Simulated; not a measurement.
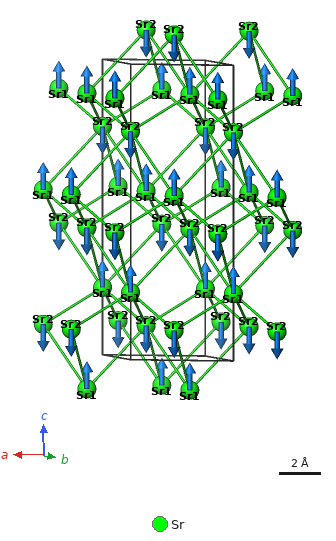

A relaxation of solid Sr (built on the grey arsenic (A7)_166 type) (coarse preliminary run). The starting structure is drawn; blue arrows show the displacements (the part carried along by the change of the cell is left out), magnified 3 times.

A ball-and-stick model of the conventional cell (3 times the calculation's cell), seen from a free direction. Lengths and directions refer to the drawn axes.

Case: grey arsenic (A7) type (R-3m, No. 166).

Method: DFT PBE, scalar-relativistic, plane waves, PAW.

Input
```yaml
crystal:
  lattice:
    - [2.6491948361, 1.5295133517, 4.9126142034]
    - [-2.6491948361, 1.5295133517, 4.9126142034]
    - [0.0, -3.0590267035, 4.9126142034]
  atoms:
    - { symbol: Sr, position: [0.22754, 0.22754, 0.22754] }
    - { symbol: Sr, position: [0.77246, 0.77246, 0.77246] }
basis:
  ecutwfc: 420
kpoints:
  mp_grid: { grid: [6, 6, 6] }
hamiltonian:
  xc: pbe
scf:
  occupations: { method: gaussian, width: 0.1 }
  lower_state_search: "off"
output:
  forces: true
  stress: true
  eigenvalues: true
relax:
  adjacent_minimum: "off"
  f_tol: 0.04
  max_steps: 70
  cell: { stress_tol: 0.4 }
```

Q: What happened in the run?

A: The energy falls by 571 meV per atom in 12 accepted moves (15 points after the start). Largest force component: 1.2 eV/Å at the start, 0.00015 eV/Å at the end. The pressure goes from 0.10 to 0.13 GPa. The line search rejected the trial step at point 11 of the run, counted from 0. The SCF was repeated twice at an unchanged geometry on a basis and grid sized afresh for the cell, which shifted the energy by 9.2 meV per atom at most. The largest moves relative to the cell, 0.46 Å, are those of Sr1 and Sr2. Sr2 goes along −c. The drawn cell changes as follows: a = b 5.298 → 4.274 Å (−19.3 %), c 14.738 → 20.549 Å (+39.4 %); the volume changes by −9.3 %. Some distances before and after: Sr1–Sr1 5.298 → 4.274 Å, Sr1–Sr2 3.546 → 4.221 Å, Sr1–Sr2 (another image) 4.368 → 4.221 Å. Among the angles between lasting bonds that change: Sr2–Sr1–Sr2 96.7° → 60.8°, Sr2–Sr1–Sr2 93.4° → 119.2°, Sr2–Sr1–Sr2 164.8° → 180.0°. The space group, which depends on the tolerance, stays R-3m (No. 166). The run took roughly 60 core-seconds on a shared host.
